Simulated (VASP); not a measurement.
**Run report: HfO₂, single-point calculation (part 1 of 2)**

HfO₂ (3 atoms in the cell), computed with DFT, LDA, plane waves, PAW (VASP 6.6.1).

The structure was built on a prototype by a generator. It belongs to a series of runs on one base structure; here: strained and displaced.

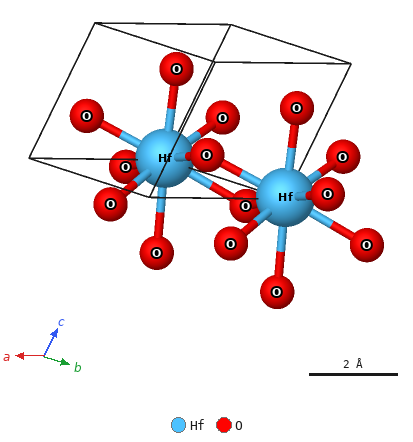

The structure as given in the input (ball-and-stick view of the reduced cell, seen at an oblique angle; bonded neighbours outside the cell are drawn too).

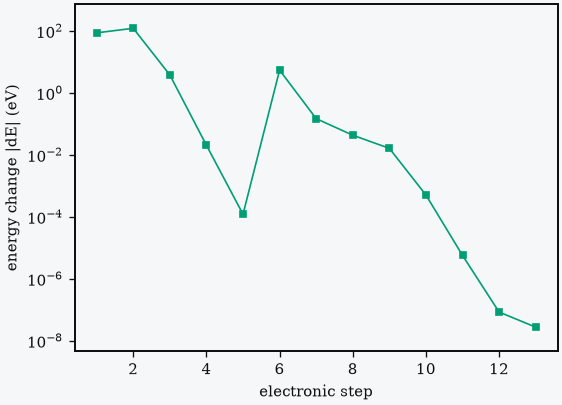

Convergence of the self-consistent field: energy change |dE| against the electronic step. It takes 13 electronic steps. The density is held fixed in the first few steps, and dE rises again when its update begins.

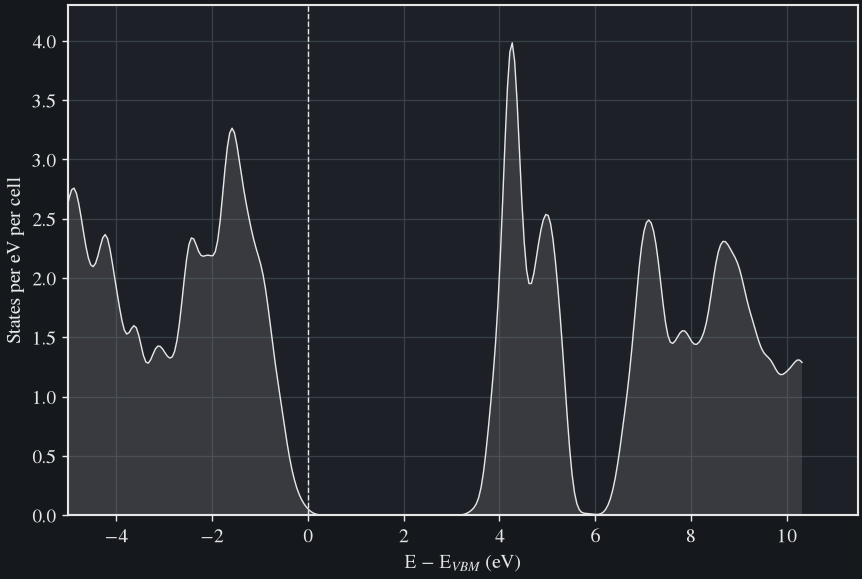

Density of states (the curve is built from the levels of the k mesh with Gaussians 0.3 eV wide, which also blur the band edges), with energies from the valence-band top. There is a gap of 3.48 eV on the k-point mesh. Small ripples come from the finite k-point mesh.

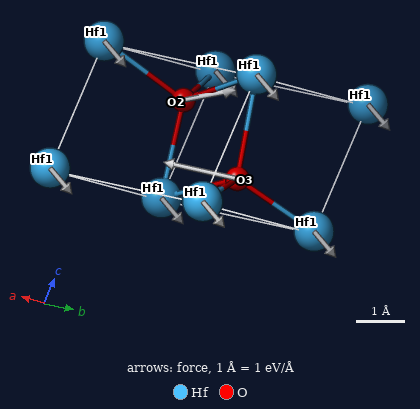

Forces on the atoms as white arrows (ball-and-stick view of the reduced cell, seen at an oblique angle; atoms are numbered from 1 in the order of the input). The largest act on O3 (1.63 eV/Å); O2 (1.17 eV/Å); Hf1 (0.76 eV/Å). The geometry is not a stationary point of this energy.

The input and output of the run follow.

## INCAR
```
ENCUT = 520.000000
SIGMA = 0.020000
EDIFF = 1.00e-07
GGA = CA
PREC = Accurate
IBRION = -1
ISIF = 2
ISMEAR = -1
NBANDS = 18
NELM = 120
NSW = 0
LASPH = .TRUE.
LCHARG = .TRUE.
LELF = .TRUE.
LWAVE = .FALSE.
LREAL = .FALSE.
```

## KPOINTS
```
KPOINTS created by Atomic Simulation Environment
0
Gamma
8 8 8
0 0 0
```

## POSCAR
```
Hf O
 1.0000000000000000
     0.0750000000000000    2.4775999999999998    2.5108000000000001
     2.5548000000000002    0.0835000000000000    2.5023000000000000
     2.6013000000000002    2.5154999999999998    0.0371000000000000
 Hf  O
   1   2
Cartesian
  0.1224421200000000  2.5052925599999996  2.5182757600000003
  1.2825867900000001  1.2521292499999999  1.2371320099999998
  3.9257216400000003  3.8862338500000000  3.7311667300000000
```

Launched with:
```bash
mpirun -np 1 vasp_std
```

## OSZICAR
```
N       E                     dE             d eps       ncg     rms          rms(c)
DAV:   1     0.862376706504E+02    0.86238E+02   -0.12695E+04  9368   0.122E+03
DAV:   2    -0.347419795306E+02   -0.12098E+03   -0.11756E+03 11826   0.290E+02
DAV:   3    -0.385024066597E+02   -0.37604E+01   -0.37456E+01 11104   0.450E+01
DAV:   4    -0.385226553713E+02   -0.20249E-01   -0.20242E-01 11476   0.362E+00
DAV:   5    -0.385227752901E+02   -0.11992E-03   -0.11992E-03 10678   0.264E-01    0.565E+01
DAV:   6    -0.331258289068E+02    0.53969E+01   -0.19412E+01  9622   0.324E+01    0.469E+01
DAV:   7    -0.329792734814E+02    0.14656E+00   -0.68551E-01 10576   0.681E+00    0.305E+01
DAV:   8    -0.329365318773E+02    0.42742E-01   -0.22865E-01 10270   0.416E+00    0.831E+00
DAV:   9    -0.329204202084E+02    0.16112E-01   -0.54890E-02 10382   0.186E+00    0.271E+00
DAV:  10    -0.329199182189E+02    0.50199E-03   -0.21860E-03 11120   0.354E-01    0.402E-01
DAV:  11    -0.329199238510E+02   -0.56320E-05   -0.12005E-04 11166   0.947E-02    0.552E-02
DAV:  12    -0.329199237674E+02    0.83583E-07   -0.25811E-06 11554   0.142E-02    0.183E-02
DAV:  13    -0.329199237945E+02   -0.27170E-07   -0.46731E-07 10622   0.610E-03
   1 F= -.32919924E+02 E0= -.32919924E+02  d E =-.153073E-10
```

## Parts of OUTCAR
```
k-points           NKPTS =    260   k-points in BZ     NKDIM =    260   number of bands    NBANDS=     18

   NELECT =      22.0000    total number of electrons

   dimension x,y,z NGX =    28 NGY =   28 NGZ =   28
   dimension x,y,z NGXF=    56 NGYF=   56 NGZF=   56

  energy-cutoff  :      520.00
  volume of cell :       31.01
      direct lattice vectors                 reciprocal lattice vectors
     0.075000000  2.477600000  2.510800000    -0.202876821  0.206843530  0.200231094
     2.554800000  0.083500000  2.502300000     0.200702138 -0.210523230  0.201744343
     2.601300000  2.515500000  0.037100000     0.193158013  0.200796327 -0.203911036

 k-points in reciprocal lattice and weights: KPOINTS created by Atomic Simulation Env
   0.00000000  0.00000000  0.00000000       0.002
   0.12500000  0.00000000  0.00000000       0.004
   0.25000000  0.00000000  0.00000000       0.004
   0.37500000  0.00000000  0.00000000       0.004
   0.50000000  0.00000000  0.00000000       0.002
   0.00000000  0.12500000 -0.00000000       0.004
   0.12500000  0.12500000 -0.00000000       0.004
   0.25000000  0.12500000  0.00000000       0.004
   0.37500000  0.12500000  0.00000000       0.004
   0.50000000  0.12500000  0.00000000       0.004
  -0.37500000  0.12500000  0.00000000       0.004
  -0.25000000  0.12500000 -0.00000000       0.004
  -0.12500000  0.12500000 -0.00000000       0.004
   0.00000000  0.25000000 -0.00000000       0.004
   0.12500000  0.25000000 -0.00000000       0.004
   0.25000000  0.25000000 -0.00000000       0.004
   0.37500000  0.25000000 -0.00000000       0.004
   0.50000000  0.25000000  0.00000000       0.004
  -0.37500000  0.25000000 -0.00000000       0.004
  -0.25000000  0.25000000 -0.00000000       0.004
  -0.12500000  0.25000000 -0.00000000       0.004
   0.00000000  0.37500000 -0.00000000       0.004
   0.12500000  0.37500000 -0.00000000       0.004
   0.25000000  0.37500000 -0.00000000       0.004
   0.37500000  0.37500000 -0.00000000       0.004
   0.50000000  0.37500000 -0.00000000       0.004
  -0.37500000  0.37500000  0.00000000       0.004
  -0.25000000  0.37500000  0.00000000       0.004
  -0.12500000  0.37500000 -0.00000000       0.004
   0.00000000  0.50000000 -0.00000000       0.002
   0.12500000  0.50000000  0.00000000       0.004
   0.25000000  0.50000000 -0.00000000       0.004
   0.37500000  0.50000000 -0.00000000       0.004
   0.50000000  0.50000000 -0.00000000       0.002
   0.00000000 -0.00000000  0.12500000       0.004
   0.12500000  0.00000000  0.12500000       0.004
   0.25000000  0.00000000  0.12500000       0.004
   0.37500000  0.00000000  0.12500000       0.004
   0.50000000  0.00000000  0.12500000       0.004
  -0.37500000 -0.00000000  0.12500000       0.004
  -0.25000000  0.00000000  0.12500000       0.004
  -0.12500000 -0.00000000  0.12500000       0.004
  -0.00000000  0.12500000  0.12500000       0.004
   0.12500000  0.12500000  0.12500000       0.004
   0.25000000  0.12500000  0.12500000       0.004
   0.37500000  0.12500000  0.12500000       0.004
   0.50000000  0.12500000  0.12500000       0.004
  -0.37500000  0.12500000  0.12500000       0.004
  -0.25000000  0.12500000  0.12500000       0.004
  -0.12500000  0.12500000  0.12500000       0.004
   0.00000000  0.25000000  0.12500000       0.004
   0.12500000  0.25000000  0.12500000       0.004
   0.25000000  0.25000000  0.12500000       0.004
   0.37500000  0.25000000  0.12500000       0.004
   0.50000000  0.25000000  0.12500000       0.004
  -0.37500000  0.25000000  0.12500000       0.004
  -0.25000000  0.25000000  0.12500000       0.004
  -0.12500000  0.25000000  0.12500000       0.004
   0.00000000  0.37500000  0.12500000       0.004
   0.12500000  0.37500000  0.12500000       0.004
   0.25000000  0.37500000  0.12500000       0.004
   0.37500000  0.37500000  0.12500000       0.004
   0.50000000  0.37500000  0.12500000       0.004
  -0.37500000  0.37500000  0.12500000       0.004
  -0.25000000  0.37500000  0.12500000       0.004
  -0.12500000  0.37500000  0.12500000       0.004
   0.00000000  0.50000000  0.12500000       0.004
   0.12500000  0.50000000  0.12500000       0.004
   0.25000000  0.50000000  0.12500000       0.004
   0.37500000  0.50000000  0.12500000       0.004
   0.50000000  0.50000000  0.12500000       0.004
  -0.37500000  0.50000000  0.12500000       0.004
  -0.25000000  0.50000000  0.12500000       0.004
  -0.12500000  0.50000000  0.12500000       0.004
   0.00000000 -0.37500000  0.12500000       0.004
   0.12500000 -0.37500000  0.12500000       0.004
   0.25000000 -0.37500000  0.12500000       0.004
   0.37500000 -0.37500000  0.12500000       0.004
   0.50000000 -0.37500000  0.12500000       0.004
  -0.37500000 -0.37500000  0.12500000       0.004
  -0.25000000 -0.37500000  0.12500000       0.004
  -0.12500000 -0.37500000  0.12500000       0.004
  -0.00000000 -0.25000000  0.12500000       0.004
   0.12500000 -0.25000000  0.12500000       0.004
   0.25000000 -0.25000000  0.12500000       0.004
   0.37500000 -0.25000000  0.12500000       0.004
   0.50000000 -0.25000000  0.12500000       0.004
  -0.37500000 -0.25000000  0.12500000       0.004
  -0.25000000 -0.25000000  0.12500000       0.004
  -0.12500000 -0.25000000  0.12500000       0.004
   0.00000000 -0.12500000  0.12500000       0.004
   0.12500000 -0.12500000  0.12500000       0.004
   0.25000000 -0.12500000  0.12500000       0.004
   0.37500000 -0.12500000  0.12500000       0.004
   0.50000000 -0.12500000  0.12500000       0.004
  -0.37500000 -0.12500000  0.12500000       0.004
  -0.25000000 -0.12500000  0.12500000       0.004
  -0.12500000 -0.12500000  0.12500000       0.004
   0.00000000 -0.00000000  0.25000000       0.004
   0.12500000  0.00000000  0.25000000       0.004
   0.25000000  0.00000000  0.25000000       0.004
   0.37500000  0.00000000  0.25000000       0.004
   0.50000000  0.00000000  0.25000000       0.004
  -0.37500000 -0.00000000  0.25000000       0.004
  -0.25000000 -0.00000000  0.25000000       0.004
  -0.12500000 -0.00000000  0.25000000       0.004
   0.00000000  0.12500000  0.25000000       0.004
   0.12500000  0.12500000  0.25000000       0.004
   0.25000000  0.12500000  0.25000000       0.004
   0.37500000  0.12500000  0.25000000       0.004
   0.50000000  0.12500000  0.25000000       0.004
  -0.37500000  0.12500000  0.25000000       0.004
  -0.25000000  0.12500000  0.25000000       0.004
  -0.12500000  0.12500000  0.25000000       0.004
  -0.00000000  0.25000000  0.25000000       0.004
   0.12500000  0.25000000  0.25000000       0.004
   0.25000000  0.25000000  0.25000000       0.004
   0.37500000  0.25000000  0.25000000       0.004
   0.50000000  0.25000000  0.25000000       0.004
  -0.37500000  0.25000000  0.25000000       0.004
  -0.25000000  0.25000000  0.25000000       0.004
  -0.12500000  0.25000000  0.25000000       0.004
   0.00000000  0.37500000  0.25000000       0.004
   0.12500000  0.37500000  0.25000000       0.004
   0.25000000  0.37500000  0.25000000       0.004
   0.37500000  0.37500000  0.25000000       0.004
   0.50000000  0.37500000  0.25000000       0.004
  -0.37500000  0.37500000  0.25000000       0.004
  -0.25000000  0.37500000  0.25000000       0.004
  -0.12500000  0.37500000  0.25000000       0.004
   0.00000000  0.50000000  0.25000000       0.004
   0.12500000  0.50000000  0.25000000       0.004
   0.25000000  0.50000000  0.25000000       0.004
   0.37500000  0.50000000  0.25000000       0.004
   0.50000000  0.50000000  0.25000000       0.004
  -0.37500000  0.50000000  0.25000000       0.004
  -0.25000000  0.50000000  0.25000000       0.004
  -0.12500000  0.50000000  0.25000000       0.004
   0.00000000 -0.37500000  0.25000000       0.004
   0.12500000 -0.37500000  0.25000000       0.004
   0.25000000 -0.37500000  0.25000000       0.004
   0.37500000 -0.37500000  0.25000000       0.004
   0.50000000 -0.37500000  0.25000000       0.004
  -0.37500000 -0.37500000  0.25000000       0.004
  -0.25000000 -0.37500000  0.25000000       0.004
  -0.12500000 -0.37500000  0.25000000       0.004
   0.00000000 -0.25000000  0.25000000       0.004
   0.12500000 -0.25000000  0.25000000       0.004
   0.25000000 -0.25000000  0.25000000       0.004
   0.37500000 -0.25000000  0.25000000       0.004
   0.50000000 -0.25000000  0.25000000       0.004
  -0.37500000 -0.25000000  0.25000000       0.004
  -0.25000000 -0.25000000  0.25000000       0.004
  -0.12500000 -0.25000000  0.25000000       0.004
   0.00000000 -0.12500000  0.25000000       0.004
   0.12500000 -0.12500000  0.25000000       0.004
   0.25000000 -0.12500000  0.25000000       0.004
```
